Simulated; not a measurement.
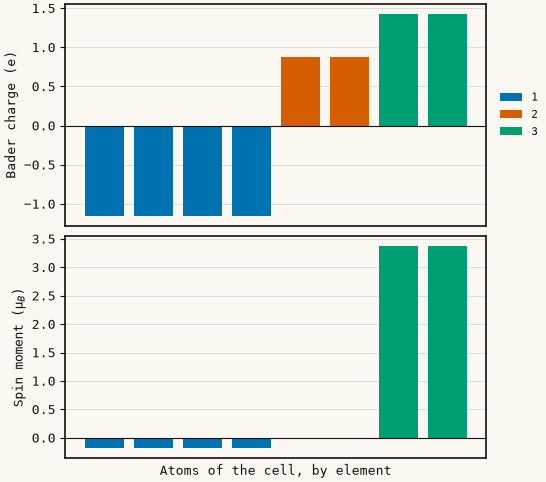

Bader charges of the atoms (positive: electrons lost), with their spin moments below.

System: LiCrS2, space group P-3m1 (No. 164), 8 atoms in the cell, a structure borrowed from another compound; a = 6.50 Å, b = 3.34 Å, c = 6.50 Å, α = 104.87°, β = 118.24°, γ = 104.87°.

Level of theory: DFT with r2SCAN, PAW plane waves, Ueff = 6.54 eV on Cr d, spin-polarised, 6×6×6 k mesh, Fermi-Dirac smearing of 0.1 eV.

### Which number is which element?

1 is S; 2 is Li; 3 is Cr. The Bader charges are Cr +1.43 e, Li +0.87 e and S −1.15 e.

The structure was built from a prototype or by substitution, so it need not be a known phase. The cell is at 20 GPa in this functional.

Run time: the run behind this (8 atoms in its input) took 5.1 min on one thread (processor not recorded). The program was a development build.
